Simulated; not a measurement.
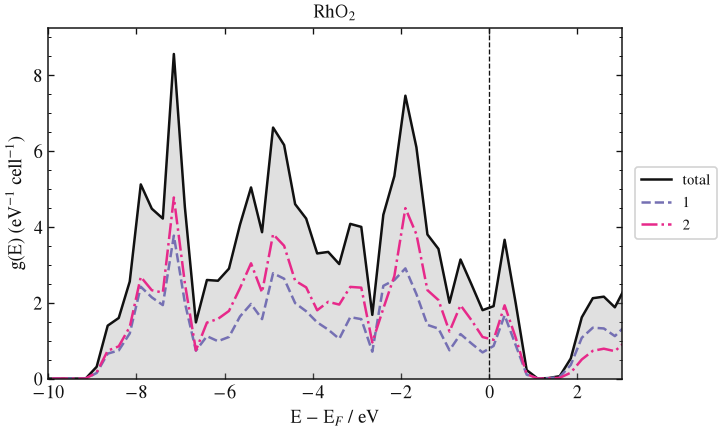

Density of states. Energies are counted from the Fermi level. The partial curves are projected on Löwdin-orthogonalised atomic shells.

The material is RhO2, space group P4_2/mnm, 6 atoms in the cell, a structure borrowed from another compound; a = 4.50 Å, b = 4.50 Å, c = 2.96 Å, α = 90.00°, β = 90.00°, γ = 90.00°.

Level of theory: DFT with r2SCAN, PAW plane waves, Ueff = 3.13 eV on Rh d, spin-polarised, 5×5×8 k mesh, 500 eV cutoff, Gaussian smearing of 0.044 eV.

**The numbered curves are projections. Which is which? The candidates: O, Rh.**

1 is Rh; 2 is O.

**What is the density of states at the Fermi level?**

It is a metal. The density of states at the Fermi level is about 1.9 per eV and cell (mean within 0.25 eV), or 0.31 per atom.

This magnetic state lies 20 meV an atom above the lowest one found. The structure was built from a prototype or by substitution, so it need not be a known phase. The atoms aren't at rest in this cell (largest force 0.6 eV/Å), so the relaxed material can differ. The cell is at 15 GPa in this functional.

The run behind this (6 atoms in its input) took 98 s on one thread (processor not recorded). The program was a development build.
